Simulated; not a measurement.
```
CELL_PARAMETERS angstrom
3.50211 0.00000 0.00000
-1.75106 3.03292 0.00000
0.00000 0.00000 29.56219
ATOMIC_POSITIONS crystal
Ta 0.00000 0.00000 0.28753
Se 0.66667 0.33333 0.34339
Se 0.33333 0.66667 0.23167
```

A structure generated by program, which may or may not match a known phase; computed without spin polarisation.

These are results of DFT PBE, scalar-relativistic, plane waves, PAW, not measurements.

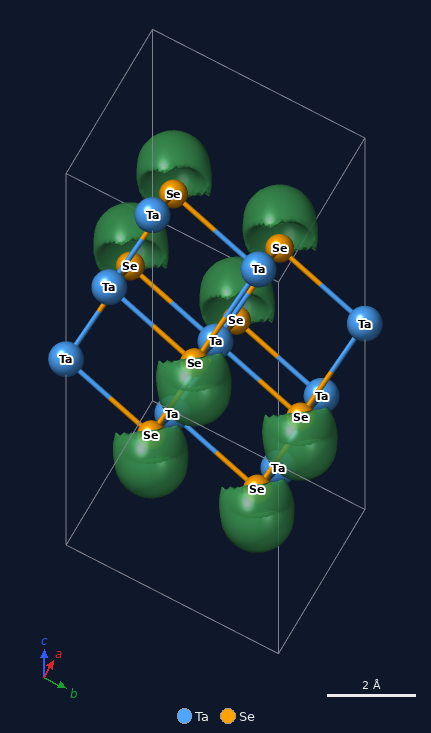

TaSe$_{2}$. Isosurface of the electron localisation function at 0.8 (green), seen at an oblique angle. Core shells and regions of very low density are left out. Sticks mark near contacts.

### Where are the electrons localised?

The ELF exceeds this value in two lobes on Se, pointing away from the bonds (lone pairs), counted in one cell of 3 atoms. Counts are for one cell; the picture repeats the cell along the surface. Profiles from the grid: Ta–Se (2.61 Å): the ELF is about 0.45 at the midpoint.

### Does the calculation give a band gap?

It has no gap at the Fermi level in this calculation.

Timing: a run of the PBE single point behind this (3 atoms in its input) took 95 s of wall time on one thread of Intel Xeon Platinum 8259CL (Skylake/Cascade Lake), with a peak memory of 0.76 GiB. The host was shared with other jobs. The program was a development build.
